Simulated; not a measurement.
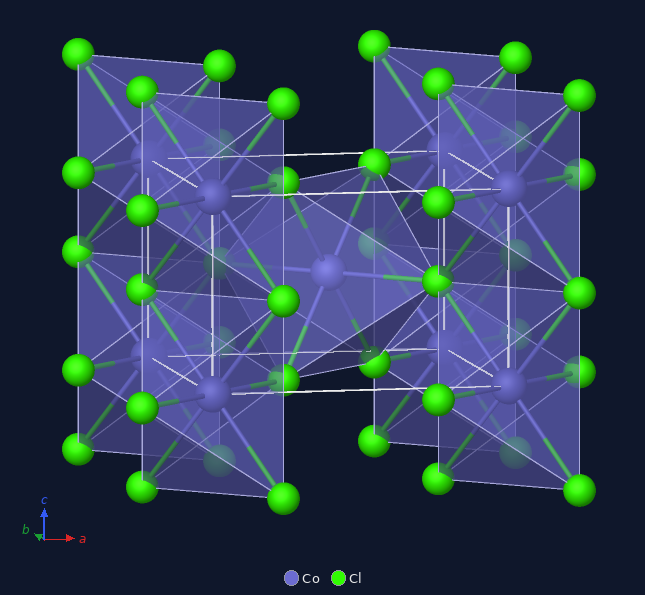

A polyhedral rendering, viewed slightly off an axis. Atoms at the boundary of the conventional unit cell (the box) are drawn once for each face, edge or corner they touch. Some atoms of the next cells are drawn as well. Cell: a = 5.80 Å, b = 5.80 Å, c = 3.81 Å, α = 90.00°, β = 90.00°, γ = 90.00°.

Note that this is a generated cell, made by putting these elements into a known structure type (the compound may or may not exist in this form), and that it hasn't been relaxed. It went into a calculation with the program.

### Describe the arrangement of the atoms.

Chemical formula CoCl2. It is primitive tetragonal, space group P4_2/mnm (No. 136). The structure is of the kind named rutile. Cell content: 2 Co, 4 Cl, that is 2 formula units. The polyhedra are CoCl6 octahedra; they share corners and edges. Co is surrounded by six Cl in a distorted octahedral arrangement at about 2.5 Å. Cl bonds to three Co at about 2.5 Å.

Run with an electronic-structure code, DFT, PAW plane waves, r2SCAN+U and these settings: wavefunction cutoff 500 eV, 4×4×6 k-points, Fermi-Dirac smearing of 0.1 eV, U_eff = 4.49 eV on Co d, collinear spins.

### Which atoms carry magnetic moments in this run, and how do they order?

The state reached is antiferromagnetic. Sizes: Co 2.7 μB; net moment 0.0 μB in the run's cell of 6 atoms.

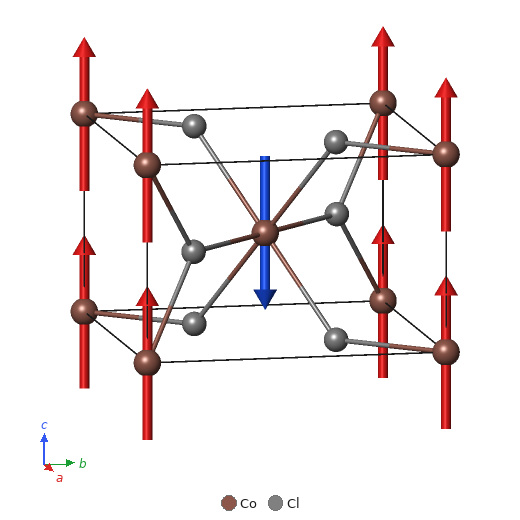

Site moments above 0.25 μB as arrows, small induced ones on non-metal atoms left out (red along the largest or up, blue against, purple across). The run's cell of 6 atoms is drawn.

### What is the electronic character?

An insulator at this level, with a gap of 3.87 eV on the k-mesh.

### Give the Bader charge of each element.

Co +1.34 e; Cl -0.67 e.

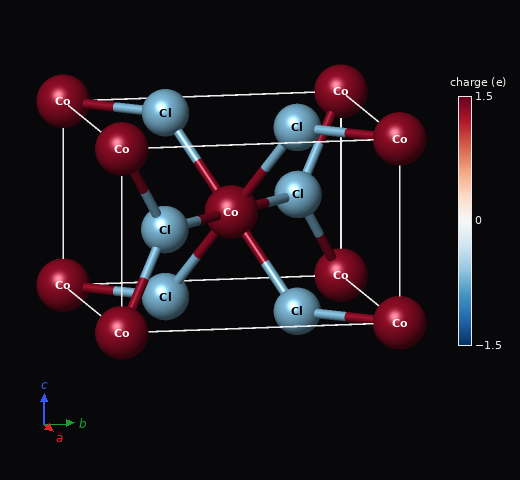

The atoms coloured by those charges. The run's cell of 6 atoms is drawn.

### Does this geometry sit at a stationary point of the energy?

No. The largest force is 0.07 eV/Å, on Cl. The pressure is -1.7 GPa, so the cell would contract. The stress isn't hydrostatic: its largest component is 2.9 GPa in size.

Time and hardware: the run behind this (6 atoms in its input) took 3.3 min of wall time on one thread of AMD EPYC 7R43 (Zen 3), with a peak memory of 1.2 GiB. Launch command: `dft run input.yaml --threads 1 --pin off --max-ram 2560MiB --backend cpu --events-out ev --progress --plain --runs-dir out`. The host was shared with other jobs. The program was a development build.
